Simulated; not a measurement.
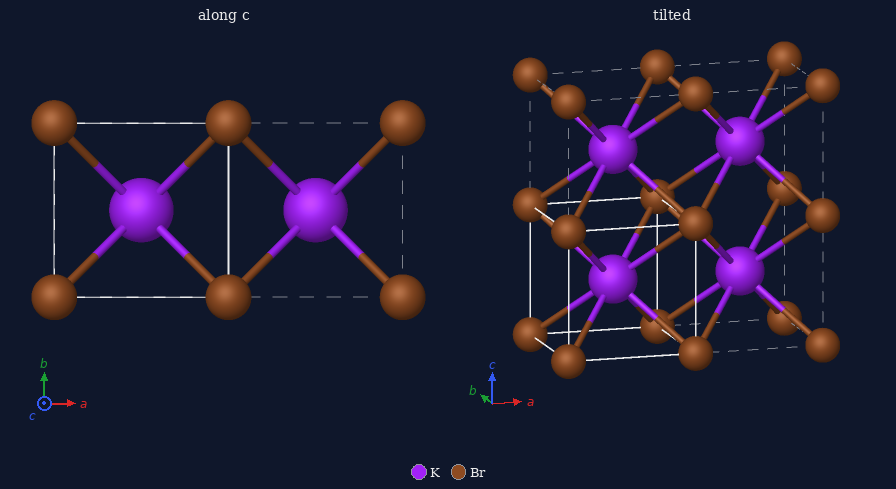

Structure drawing (ball-and-stick), viewed along the c axis and slightly off an axis. The conventional unit cell (solid box) is repeated to 2×1×2 cells.

KBr, space group Pm-3m (No. 221), a = 4.04 Å, b = 4.04 Å, c = 4.04 Å, α = 90.00°, β = 90.00°, γ = 90.00°.

The numbers come from an electronic-structure code, DFT PBE, scalar-relativistic, plane waves, PAW, using a basis cut at 420 eV, a 6×6×6 mesh of k-points, no spin polarisation.

> Predict the gap.

An insulator at this level, with a gap of 3.87 eV on the k-mesh (the true edges may lie between mesh points, so the gap can be somewhat smaller).

The initial geometry was a structure type filled with these elements by a generator (whether the compound takes this form wasn't checked). The geometry was optimised with DFT PBE, scalar-relativistic, plane waves, PAW.

Cost: the PBE cell relaxation behind this (2 atoms in its input) took 5.2 s of wall time on one thread of Arm Neoverse V1, with a peak memory of 0.32 GiB. The host was shared with other jobs. The program was a development build.
